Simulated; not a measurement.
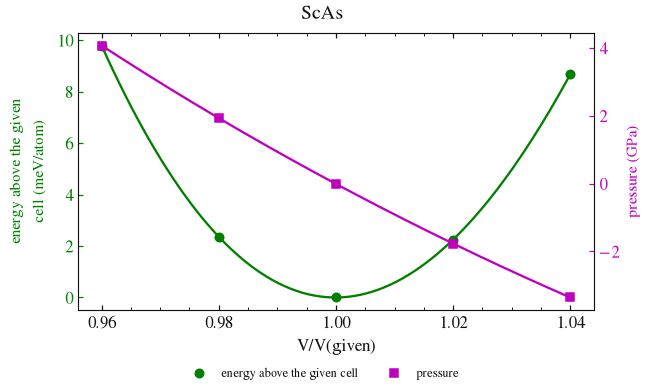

Method: plane-wave density functional theory, PAW datasets, Gaussian smearing 0.05 eV: equation of state, the given zero-pressure cell scaled in volume with shape and atoms relaxed (as far as symmetry leaves them free). Level: PBE with D4, no spin polarisation. The state reached is without moments.

```tsv
setting	value
exact exchange fraction	0
fraction rule	fixed
exchange screening	0 1/Å
wave cutoff	420 eV
k mesh	8×8×8
```

Structure:
```cif
data_structure
_symmetry_space_group_name_H-M 'P 1'
_symmetry_Int_Tables_number 1
_cell_length_a 3.8352
_cell_length_b 3.8352
_cell_length_c 3.8352
_cell_angle_alpha 60.000
_cell_angle_beta 60.000
_cell_angle_gamma 60.000
_cell_volume 39.89
loop_
_atom_site_label
_atom_site_type_symbol
_atom_site_fract_x
_atom_site_fract_y
_atom_site_fract_z
_atom_site_occupancy
Sc1 Sc 0.50000 0.50000 0.50000 1
As1 As 0.00000 0.00000 0.00000 1
```

Figure. Energy above the given cell and pressure against V/V(given) for ScAs, space group Fm-3m (No. 225) (cell built by us, not taken from a database).

V(given) is 19.94 Å³/atom.

The energy above the given cell is 9.79 meV/atom at V/V(given) 0.96 and 8.67 meV/atom at 1.04; the lowest computed point is at V/V(given) 1.00 (0.00 meV/atom), and no other minimum shows. The pressure falls from 4.07 GPa at V/V(given) 0.96 to −3.36 GPa at 1.04, and changes sign near 1.00. The bulk modulus is 92.4 GPa. The bulk modulus pressure slope is 3.9. The gap on the k mesh is 0 eV.

Input of one of the runs behind the figure:
```
crystal:
  lattice:
    - [0.0, 2.7118607067, 2.7118607067]
    - [2.7118607067, 0.0, 2.7118607067]
    - [2.7118607067, 2.7118607067, 0.0]
  atoms:
    - { symbol: Sc, position: [0.5, 0.5, 0.5] }
    - { symbol: As, position: [0.0, 0.0, 0.0] }
basis:
  ecutwfc: 420
  ecutrho_ratio: 4
kpoints:
  mp_grid: { grid: [8, 8, 8] }
hamiltonian:
  xc: pbe
  dispersion: d4
scf:
  occupations: { method: gaussian, width: 0.05 }
output:
  forces: true
  stress: true
  eigenvalues: true
```

Run as:
```bash
dft run input.yaml --threads 4 --pin off --max-ram 8192MiB --backend cpu --events-out ev --progress --plain --runs-dir out
```

Cost: 5 of the runs behind this (inputs of 2 atoms) took 0.51 to 0.52 s of wall time each (median 0.52 s), on 4 threads of Arm Neoverse V1. The hosts were shared, so the times are rough. The program was a development build.
